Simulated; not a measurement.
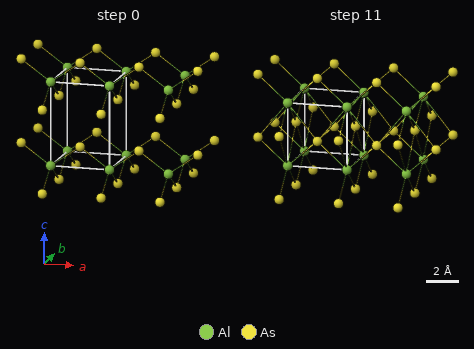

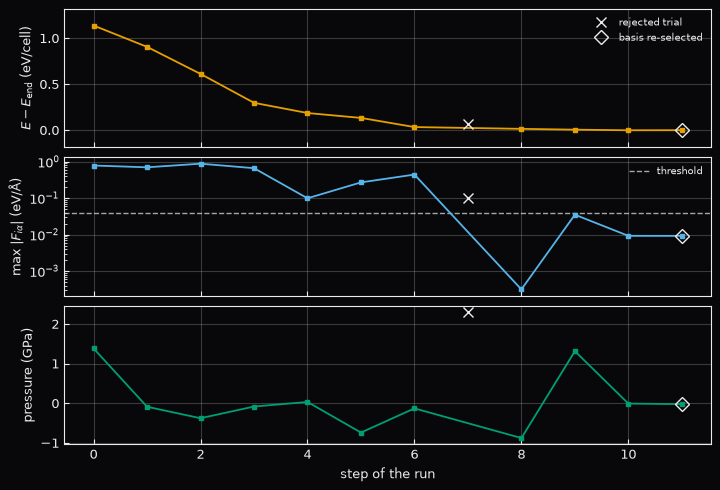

First and last geometry of a relaxation of crystalline AlAs$_{2}$ (a generated structure, set up in P-4m2) (coarse preliminary run), with the history of the run. The picture is a ball-and-stick view of the cell of the calculation, repeated 2 × 1 × 1 with one cell outlined, seen slightly off an axis.

Method: DFT PBE, scalar-relativistic, plane waves, PAW.

The input:
```yaml
crystal:
  lattice:
    - [3.88080825, 0.0, 0.0]
    - [0.0, 3.88080825, 0.0]
    - [0.0, 0.0, 5.48829166]
  atoms:
    - { symbol: Al, position: [0.0, 0.0, 0.0] }
    - { symbol: As, position: [0.5, 0.0, 0.25] }
    - { symbol: As, position: [0.0, 0.5, 0.75] }
basis:
  ecutwfc: 420
kpoints:
  mp_grid: { grid: [4, 4, 4] }
hamiltonian:
  xc: pbe
scf:
  occupations: { method: gaussian, width: 0.1 }
  lower_state_search: "off"
output:
  forces: true
  stress: true
  eigenvalues: true
relax:
  adjacent_minimum: "off"
  f_tol: 0.04
  max_steps: 70
  cell: { stress_tol: 0.4 }
```

Command:
```bash
dft run input.yaml --threads 1 --pin off --max-ram 2048MiB --backend cpu --events-out ev --progress --plain --runs-dir out
```

### Read the history and describe the run.

It converged. The largest moves relative to the cell, 0.70 Å, are those of As2 and As3. As2 goes along +c. Al stays in place. The volume changes by −23.7 %, with a = b 3.881 → 3.915 Å (+0.9 %), c 5.488 → 4.115 Å (−25.0 %). Some distances before and after: Al1–As2 4.551 → 3.086 Å, As2–As3 3.881 → 2.845 Å, Al1–As2 (another image) 2.376 → 2.613 Å. Bond angles that change, for instance: As2–Al1–As2 109.5° → 97.0°, Al1–As3–Al1 109.5° → 97.0°, As2–Al1–As3 109.5° → 116.0°. The space group stays P-4m2 (No. 115). The energy falls by 1.139 eV per cell of the calculation in 9 accepted moves (11 points after the start). The largest force component goes from 0.79 to 0.0093 eV/Å. The pressure goes from 1.38 to −0.02 GPa. The line search rejected the trial step at point 7 of the run, counted from 0. At 1 point the geometry stayed and the basis and grid were re-selected for the new cell (energy shift of 0.9 meV per cell of the calculation at most each time). The run took 43 s on 1 thread of Arm Neoverse V1, with other jobs on the host, peak memory 0.35 GiB.

Limits of the set-up: the k-point mesh may be coarse for a cell with partly filled bands.
